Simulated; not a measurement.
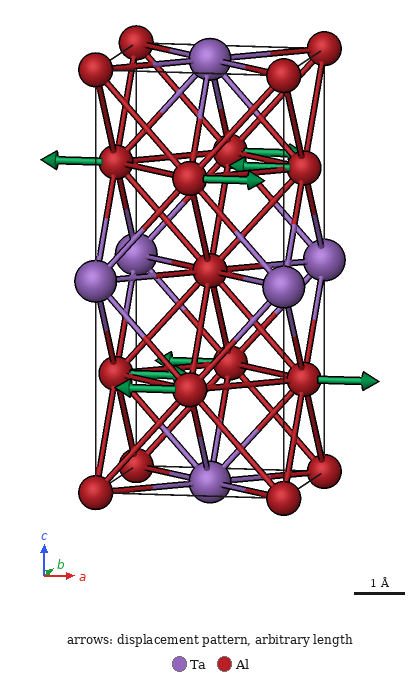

Normal modes of solid TaAl₃ (a generated structure), space group I4/mmm (No. 139), at the zone centre. The optical levels lie at 158, 201 (×2), 280, 304, 326 (×2), 348 (×2) cm⁻¹. One mode is drawn. The green arrows are the displacements of the atoms (eigenvector over the root of the mass), of arbitrary overall length and sign. A ball-and-stick model of the conventional cell (2 times the calculation's cell), seen slightly off an axis. Lengths and directions refer to the drawn axes.

All numbers below come from an electronic-structure code, DFT PBE, scalar-relativistic, plane waves, PAW. Set-up: plane-wave cutoff 420 eV; k-point mesh 16 × 16 × 16; occupations fermi dirac; smearing width 0.15 eV; no spin polarisation.

The frequencies depend somewhat on the k-mesh and the smearing.

### Which of these frequencies is the drawn mode's?

The level at 348 cm⁻¹. This is the E_g mode (doubly degenerate; one member of the set is drawn), the highest optical level, Raman-active by symmetry. The Ta and Al (2a) atoms stay at rest; all motion is along a; atoms of one kind move against one another, with no net shift of their sublattice.

Run time: the PBE phonon run behind this took 4.2 min of wall time on one thread of Intel Xeon 6975P-C (Granite Rapids), with a peak memory of 2 GiB. Command: `dft run input.yaml --threads 1 --pin off --max-ram 2560MiB --backend cpu --events-out ev --progress --plain --runs-dir out`. The host was shared, and the program was a development build.
